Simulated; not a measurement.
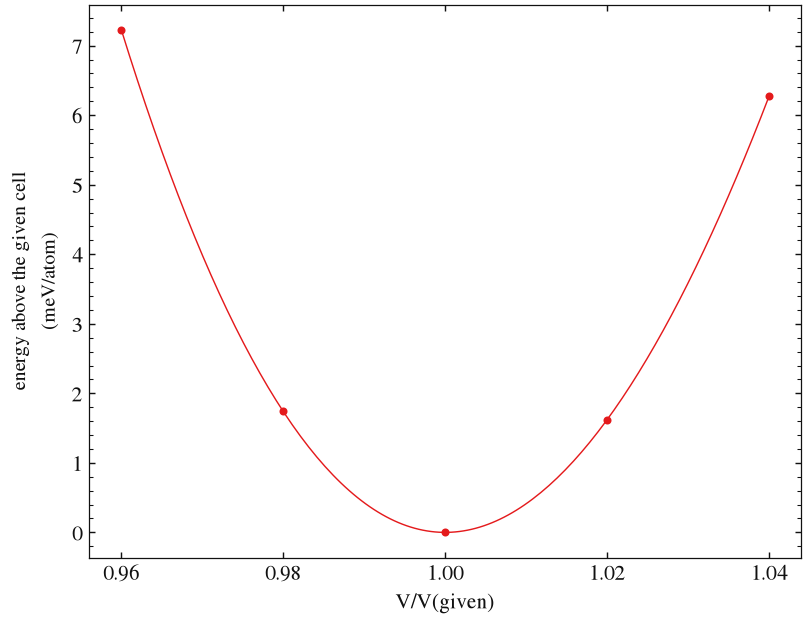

The figure shows the energy above the given cell against V/V(given) for Sr₃SnO, space group Pm-3m (No. 221) (cell built by us, not taken from a database).

The given structure:
```
Sr Sn O
1.0
     5.12183    0.00000    0.00000
     0.00000    5.12183    0.00000
     0.00000    0.00000    5.12183
Sr Sn O
3 1 1
Direct
  0.00000 0.50000 0.50000
  0.50000 0.00000 0.50000
  0.50000 0.50000 0.00000
  0.00000 0.00000 0.00000
  0.50000 0.50000 0.50000
```

How it was computed, with an electronic-structure code: plane-wave density functional theory, PAW datasets, Gaussian smearing 0.05 eV: equation of state, the given zero-pressure cell scaled in volume with shape and atoms relaxed (as far as symmetry leaves them free). Level: r2SCAN with rVV10, no spin polarisation. The state reached is without moments.

| setting | value |
| --- | --- |
| exact exchange fraction | 0 |
| fraction rule | fixed |
| exchange screening | 0 1/Å |
| wave cutoff | 500 eV |
| k mesh | 6×6×6 |

V(given) is 26.87 Å³/atom.

From this curve and the settings, what does the calculation give for the pressure at the same points?

The pressure falls from 2.24 GPa at V/V(given) 0.96 to −1.82 GPa at 1.04, and changes sign near 1.00.

```
V/V(given)  pressure (GPa)
      0.96            2.24
      0.98            1.06
      1.00            0.00
      1.02           -0.95
      1.04           -1.82
```

Keep in mind: a gap on the mesh alone may be smaller or close between its points; no spin-orbit coupling, which matters for these elements.

Timing: 5 of the runs behind this (inputs of 5 atoms) took 8.9 to 9.4 s of wall time each (median 9.3 s), on 4 threads of Arm Neoverse N1. Launch command: `dft run input.yaml --threads 4 --pin off --max-ram 8192MiB --backend cpu --events-out ev --progress --plain --runs-dir out`. The hosts were shared with other jobs. The program was a development build.
